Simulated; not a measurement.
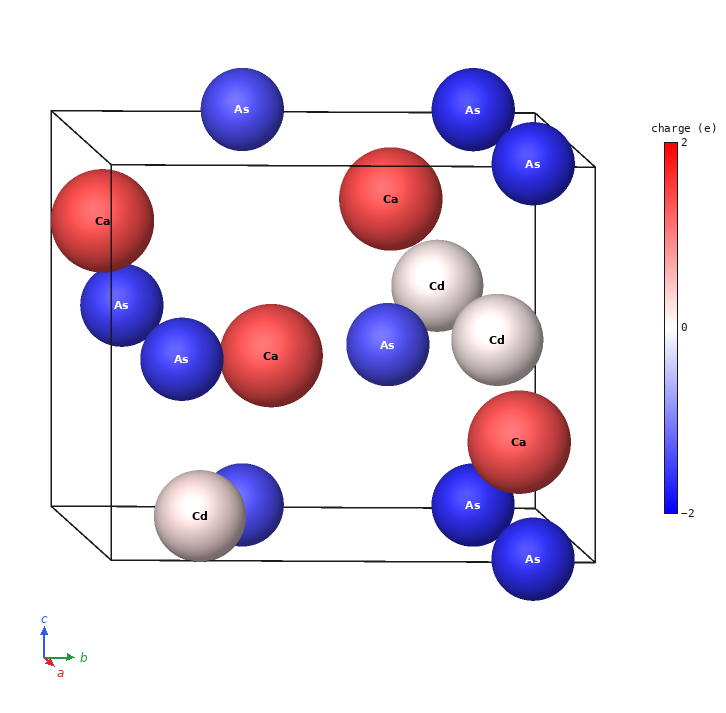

A spheres-only rendering, viewed slightly off an axis. The edges of the simulation cell are marked. The atoms of this Ca2CdAs2 cell are coloured by their Bader charge.

Theory: DFT, PAW plane waves, r2SCAN. Numerical settings: wavefunction cutoff 500 eV, a 5×3×3 k-point grid, Fermi-Dirac smearing of 0.05 eV, no spin polarisation. The pressure of the cell is 11 GPa.

### Which atoms are positive and which negative?

Most positive: Ca; most negative: As. Charges: about Ca +1.3 to +1.4 e; Cd +0.1 to +0.2 e; As -1.6 to -1.3 e.

Note that this is a known structure type with the cell strained and the atoms shaken on purpose, and that it hasn't been relaxed. The program was used for an electronic-structure calculation on it.

At this level of theory the cell isn't at rest (compressed, at 11 GPa and force components up to 4.1 eV/Å), so its distances can differ from those at equilibrium, the more so the softer the solid.

Run time: the run behind this (10 atoms in its input) needed 3.2 min on 2 threads (processor not recorded). The program was a development build.
